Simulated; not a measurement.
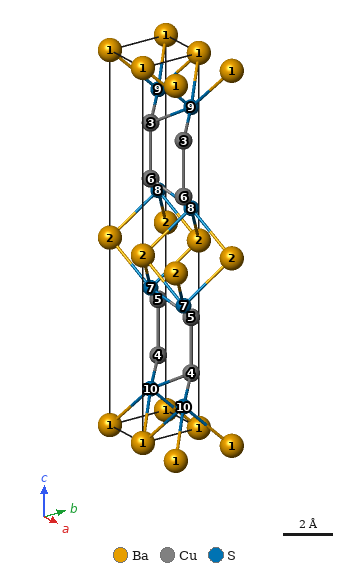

A crystal of BaCu2S2 (built on the CaGa2P2-194 type type), before the relaxation. The picture is a ball-and-stick view of the cell of the calculation, repeated 2 × 1 × 1 with one cell outlined, seen slightly off an axis.

Method: DFT, PBEsol, plane waves, PAW.

Input
```yaml
crystal:
  lattice:
    - [3.7345516, 0.0, 0.0]
    - [-1.8672758, 3.23421656, 0.0]
    - [0.0, 0.0, 15.9457642]
  atoms:
    - { symbol: Ba, position: [0.0, 0.0, 0.0] }
    - { symbol: Ba, position: [0.0, 0.0, 0.5] }
    - { symbol: Cu, position: [0.66666667, 0.33333333, 0.82453344] }
    - { symbol: Cu, position: [0.33333333, 0.66666667, 0.17546656] }
    - { symbol: Cu, position: [0.33333333, 0.66666667, 0.32453344] }
    - { symbol: Cu, position: [0.66666667, 0.33333333, 0.67546656] }
    - { symbol: S, position: [0.66666667, 0.33333333, 0.38452144] }
    - { symbol: S, position: [0.33333333, 0.66666667, 0.61547856] }
    - { symbol: S, position: [0.33333333, 0.66666667, 0.88452144] }
    - { symbol: S, position: [0.66666667, 0.33333333, 0.11547856] }
kpoints:
  mp_grid: { grid: [6, 6, 2] }
hamiltonian:
  xc: pbesol
scf:
  occupations: { method: fermi_dirac, width: 0.03 }
relax:
  f_tol: 0.01
  cell: {}
  max_steps: 120
output:
  write_density: true
  write_potential: true
  elf: true
  volumetric_format: npy
```

Run as
```bash
dft run input.yaml --threads 4 --pin off --max-ram 4608MiB --backend cpu --events-out ev --progress --plain --runs-dir out
```

Where does the relaxation end?

Answer. The energy falls by 316 meV per atom in 6 accepted moves (7 points after the start). The largest force component goes from 3 to 0.0014 eV/Å. The pressure goes from 9.14 to 0.02 GPa. At 1 point the geometry stayed and the basis and grid were re-selected for the new cell (energy shift of 0.4 meV per atom at most each time). The largest moves relative to the cell, 0.34 Å, are those of S7, S8, S9 and S10. S7 goes along −c. Largest moves by element: S 0.34 Å, Cu 0.24 Å. Ba stays in place. Cell: a = b 3.735 → 3.926 Å (+5.1 %), c 15.946 → 15.417 Å (−3.3 %). Volume +6.8 %. Near-neighbour distances that change, for instance: Cu3–Cu6 2.377 → 2.786 Å, Ba1–S10 2.835 → 3.101 Å, Ba1–Cu3 3.532 → 3.346 Å, Cu3–S9 2.359 → 2.293 Å. Among the angles between lasting bonds that change: Ba1–S9–Cu3 163.4° → 145.6°, S9–Cu3–S9 104.7° → 117.8°, Cu3–S9–Cu3 104.7° → 117.8°. The space group stays P6_3/mmc (No. 194).

The structure at the end:

```
Ba Cu S
1.0
     3.92567    0.00000    0.00000
    -1.96284    3.39973    0.00000
     0.00000    0.00000   15.41670
Ba Cu S
2 4 4
Direct
  0.00000 0.00000 0.00000
  0.00000 0.00000 0.50000
  0.66667 0.33333 0.84037
  0.33333 0.66667 0.15963
  0.33333 0.66667 0.34037
  0.66667 0.33333 0.65963
  0.66667 0.33333 0.36273
  0.33333 0.66667 0.63727
  0.33333 0.66667 0.86273
  0.66667 0.33333 0.13727
```

After the run, drawn alike:

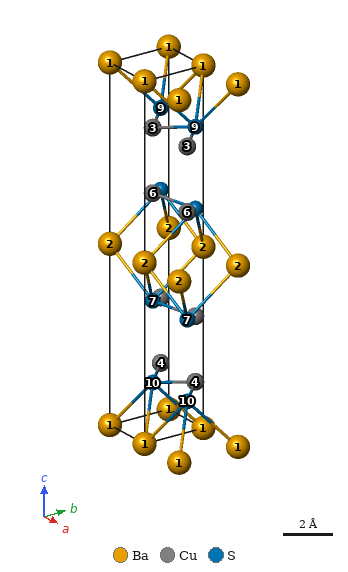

Timing: the PBEsol relaxation behind this (10 atoms in its input) took 59 s of wall time on 4 threads of Intel Xeon at 2.5 GHz (Skylake/Cascade Lake), with a peak memory of 0.82 GiB. The host was shared, and the program was a development build.
